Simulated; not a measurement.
Consider ScGa$_{3}$.

```yaml
crystal:
  lattice:
    - [0.00000, 4.12363, 0.00000]
    - [0.00000, 0.00000, 4.12363]
    - [4.12363, 0.00000, 0.00000]
  atoms:
    - { symbol: Sc, position: [0.00000, 0.00000, 0.00000] }
    - { symbol: Ga, position: [0.50000, 0.50000, 0.00000] }
    - { symbol: Ga, position: [0.50000, 0.00000, 0.50000] }
    - { symbol: Ga, position: [0.00000, 0.50000, 0.52910] }
```

Space group Pmm2; started from the AuCu3 prototype; changed on purpose from its base cell (atom 4 (Ga) moved 0.12 A along x); not relaxed (largest force 0.6 eV/Å).

Method: DFT PBE, spin-orbit coupling, plane waves, PAW.

**Predict the valence pseudo-density and electron localisation function between the atoms.**

Sc–Ga (2.92 Å): ρ at the midpoint is about 0.17 e/Å³; the ELF is about 0.30 at the midpoint; no localised pair shows between them.

**Does the calculation give a band gap?**

It has no gap at the Fermi level in this calculation.

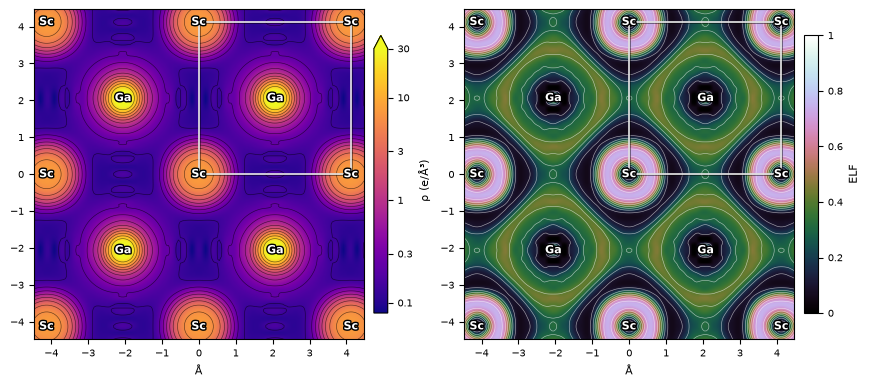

Computed valence pseudo-density and electron localisation function on the (001) plane of the conventional cell, in this order. 

Timing: the PBE single point with spin-orbit coupling behind this (4 atoms in its input) took 68 s of wall time on 4 threads of Arm Neoverse V1, with a peak memory of 1.3 GiB. Command: `dft run input.yaml --threads 4 --pin off --max-ram 7168MiB --backend cpu --events-out ev --progress --plain --runs-dir out`. The host was shared, so the time is rough. The program was a development build.
